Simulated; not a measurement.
Consider B$_{9}$H$_{2}$SN$_{9}$ (slab).

Input

```
crystal:
  lattice:
    - [7.53, 0.0, 0.0]
    - [-3.765, 6.521171, 0.0]
    - [0.0, 0.0, 13.0]
  atoms:
    - { symbol: B, position: [0.0, 0.0, 0.0769231] }
    - { symbol: "N", position: [0.2222222, 0.1111111, 0.0769231] }
    - { symbol: B, position: [0.0, 0.3333333, 0.0769231] }
    - { symbol: "N", position: [0.2222222, 0.4444444, 0.0769231] }
    - { symbol: B, position: [0.0, 0.6666667, 0.0769231] }
    - { symbol: "N", position: [0.2222222, 0.7777778, 0.0769231] }
    - { symbol: B, position: [0.3333333, 0.0, 0.0769231] }
    - { symbol: "N", position: [0.5555556, 0.1111111, 0.0769231] }
    - { symbol: B, position: [0.3333333, 0.3333333, 0.0769231] }
    - { symbol: "N", position: [0.5555556, 0.4444444, 0.0769231] }
    - { symbol: B, position: [0.3333333, 0.6666667, 0.0769231] }
    - { symbol: "N", position: [0.5555556, 0.7777778, 0.0769231] }
    - { symbol: B, position: [0.6666667, 0.0, 0.0769231] }
    - { symbol: "N", position: [0.8888889, 0.1111111, 0.0769231] }
    - { symbol: B, position: [0.6666667, 0.3333333, 0.0769231] }
    - { symbol: "N", position: [0.8888889, 0.4444444, 0.0769231] }
    - { symbol: B, position: [0.6666667, 0.6666667, 0.0769231] }
    - { symbol: "N", position: [0.8888889, 0.7777778, 0.0769231] }
    - { symbol: S, position: [0.578892, 0.9644024, 0.2192308] }
    - { symbol: H, position: [0.3769253, 0.846488, 0.2346154] }
    - { symbol: H, position: [0.6134869, 0.8085468, 0.2346154] }
basis:
  ecutwfc: 420.0
kpoints:
  mp_grid: { grid: [2, 2, 1] }
hamiltonian:
  xc: lda
scf:
  occupations: { method: fermi_dirac, width: 0.02 }
  lower_state_search: "off"
relax:
  f_tol: 0.03
  max_steps: 60
  adjacent_minimum: "off"
output:
  write_density: true
  write_potential: true
  elf: true
  volumetric_format: npy
```

Launched as:

```sh
dft run input.yaml --threads 1 --pin off --max-ram 3072MiB --backend cpu --events-out ev --progress --plain --runs-dir out
```

The fields are those of the relaxed geometry.

Computed with DFT LDA, scalar-relativistic, plane waves, PAW.

### What will maps of the valence pseudo-density and electron localisation function show?

B–N (1.45 Å): ρ is about 1.8 e/Å³ halfway; the ELF peaks at about 0.95 between the atoms (a shared but strongly polarised pair).

### Does the calculation give a band gap?

It is gapped, with a Kohn–Sham gap of 4.4 eV at the computed k-points, an upper bound to the gap of this method.

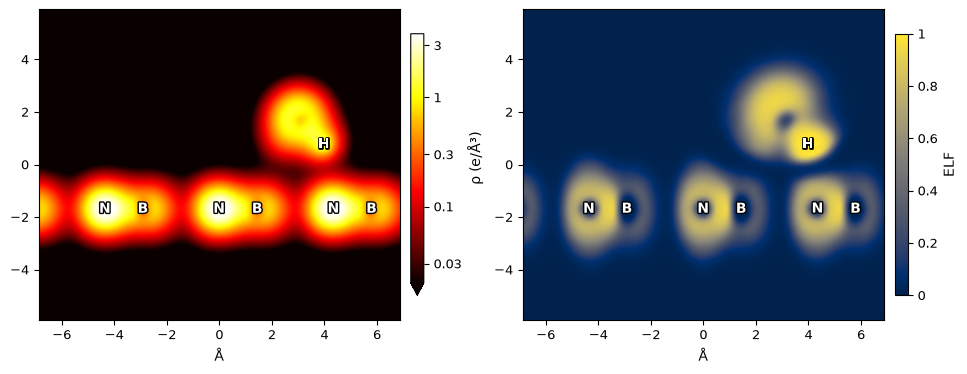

Computed valence pseudo-density and electron localisation function on the (110) plane of the calculation cell, a cut from vacuum to vacuum, in this order. Atoms just off the plane (S, 0.3 Å away) can leave unmarked features too.

The density is the valence pseudo-density of a PAW calculation; it isn't the true density close to the nuclei.

The LDA relaxation behind this (21 atoms in its input) needed 2.9 min of wall time on one thread of Arm Neoverse V1. The host was shared with other jobs. The program was a development build.
